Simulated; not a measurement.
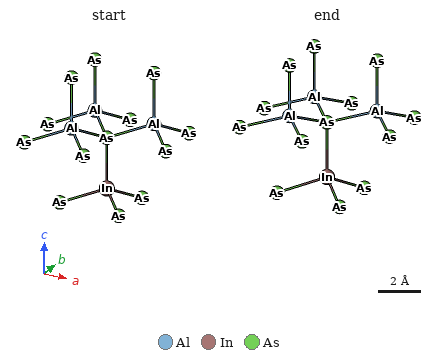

The structure of solid AlIn5As6 (a generated structure, set up in P3m1) (coarse preliminary run) before (left) and after (right) a relaxation, at one scale.

A ball-and-stick model of the atoms within 4.2 Å of the atom that moves most (axes of the cell of the calculation), seen slightly off an axis.

The calculation used DFT PBE, scalar-relativistic, plane waves, PAW.

Input
```yaml
crystal:
  lattice:
    - [4.07163111, 0.0, 0.0]
    - [-2.03581556, 3.52613598, 0.0]
    - [0.0, 0.0, 19.94683728]
  atoms:
    - { symbol: Al, position: [0.0, 0.0, 0.5] }
    - { symbol: In, position: [0.0, 0.0, 0.0] }
    - { symbol: In, position: [0.33333333, 0.66666667, 0.83333333] }
    - { symbol: In, position: [0.66666667, 0.33333333, 0.66666667] }
    - { symbol: In, position: [0.33333333, 0.66666667, 0.33333333] }
    - { symbol: In, position: [0.66666667, 0.33333333, 0.16666667] }
    - { symbol: As, position: [0.33333333, 0.66666667, 0.95833333] }
    - { symbol: As, position: [0.66666667, 0.33333333, 0.79166667] }
    - { symbol: As, position: [0.0, 0.0, 0.625] }
    - { symbol: As, position: [0.33333333, 0.66666667, 0.45833333] }
    - { symbol: As, position: [0.66666667, 0.33333333, 0.29166667] }
    - { symbol: As, position: [0.0, 0.0, 0.125] }
basis:
  ecutwfc: 420
kpoints:
  mp_grid: { grid: [6, 6, 1] }
hamiltonian:
  xc: pbe
scf:
  occupations: { method: gaussian, width: 0.1 }
  lower_state_search: "off"
output:
  forces: true
  stress: true
  eigenvalues: true
relax:
  adjacent_minimum: "off"
  f_tol: 0.04
  max_steps: 70
  cell: { stress_tol: 0.4 }
```

Launched with:
```bash
dft run input.yaml --threads 1 --pin off --max-ram 2560MiB --backend cpu --events-out ev --progress --plain --runs-dir out
```

Question: Summarise the run.

Answer: As10 moves most relative to the cell: 0.18 Å along +c. By element the largest moves are As 0.18 Å, In 0.14 Å. Al stays in place. Cell: a = b 4.072 → 4.322 Å (+6.2 %), c 19.947 → 21.159 Å (+6.1 %). Volume +19.5 %. Some distances before and after: In5–As10 2.493 → 2.685 Å, In5–As11 2.493 → 2.662 Å, Al1–As10 2.493 → 2.594 Å, Al1–As9 2.493 → 2.476 Å. Bond angles that change, for instance: As9–Al1–As10 109.5° → 105.9°, Al1–As10–In5 109.5° → 105.9°, As10–Al1–As10 109.5° → 112.8°. The space group stays P3m1 (No. 156). The energy falls by 194 meV per atom in 3 accepted moves (4 points after the start). Largest force component: 1.5 eV/Å at the start, 0.027 eV/Å at the end. Pressure: 14.25 GPa at the start and 0.05 GPa at the end. The SCF was repeated once at an unchanged geometry on a basis and grid sized afresh for the cell, which shifted the energy by 1.3 meV per atom at most. Cost: 100 s on 1 thread of Intel(R) Xeon(R) Platinum 8375C CPU @ 2.90GHz (Ice Lake), on a shared host, peak memory 0.73 GiB.
